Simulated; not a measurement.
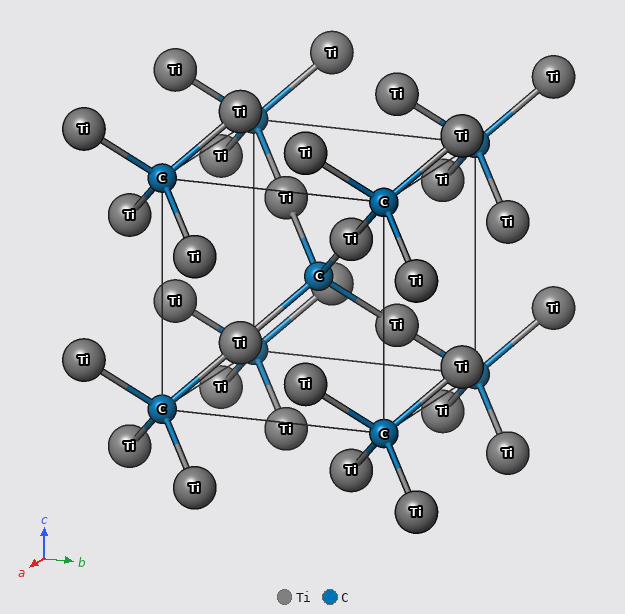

View slightly off an axis, drawn as a ball-and-stick model. The conventional unit cell is outlined; an atom on or near a face, edge or corner is repeated at each equivalent position. Atoms outside the box are added where they are bonded to one inside. Cell: a = 4.56 Å, b = 4.56 Å, c = 4.56 Å, α = 90.00°, β = 90.00°, γ = 90.00°.

Its origin is a structure type filled with these elements by a generator (whether the compound takes this form wasn't checked). Earlier steps of the study may have refined or changed the cell and positions. It was the input of a calculation with the program.

**Summary of the structure:**

It has the composition Ti2C. The structure has Pn-3m (No. 224) symmetry and a primitive cubic lattice. It adopts the structure known as cuprite (Cu₂O) type. Counting shared atoms by their share gives 4 Ti, 2 C, or 6 atoms. The coordination shell of Ti holds two C in a linear arrangement at about 2.0 Å. Each C atom is coordinated by four Ti in a tetrahedral arrangement at about 2.0 Å. Not all metal-metal contacts are counted. The bonds build a three-dimensional framework.

Results below were computed with DFT PBE, scalar-relativistic, plane waves, PAW; the settings were an energy cutoff of 420 eV, the zone sampled with 8×8×8 points, Gaussian smearing of 0.1 eV, no spin polarisation.

**What is the electronic character?**

A metal: bands cross the Fermi level.

**How are the electrons shared out in a Bader analysis?**

Ti +0.95 e; C -1.89 e.

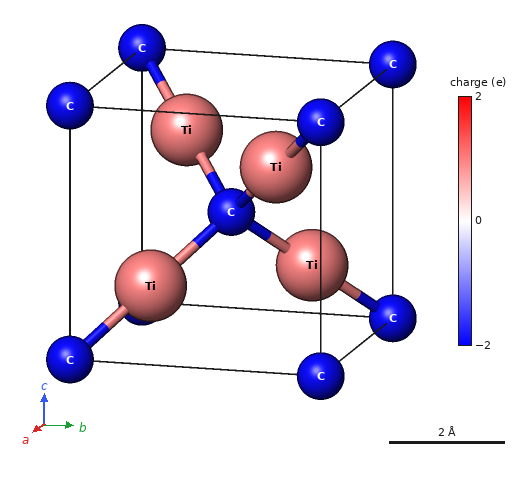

The atoms coloured by those charges. The run's cell of 6 atoms is drawn.

**Are forces and stress small enough to call this relaxed?**

Yes. All forces vanish to within 0.01 eV/Å. The pressure is 0.0 GPa, close to zero.

The PBE single point behind this (6 atoms in its input) took 2.9 min of wall time on one thread of Intel Xeon Platinum 8259CL (Skylake/Cascade Lake), with a peak memory of 0.53 GiB. The command was `dft run input.yaml --threads 1 --pin off --max-ram 2048MiB --backend cpu --events-out ev --progress --plain --runs-dir out`. The host was shared, so the time is rough. The program was a development build.
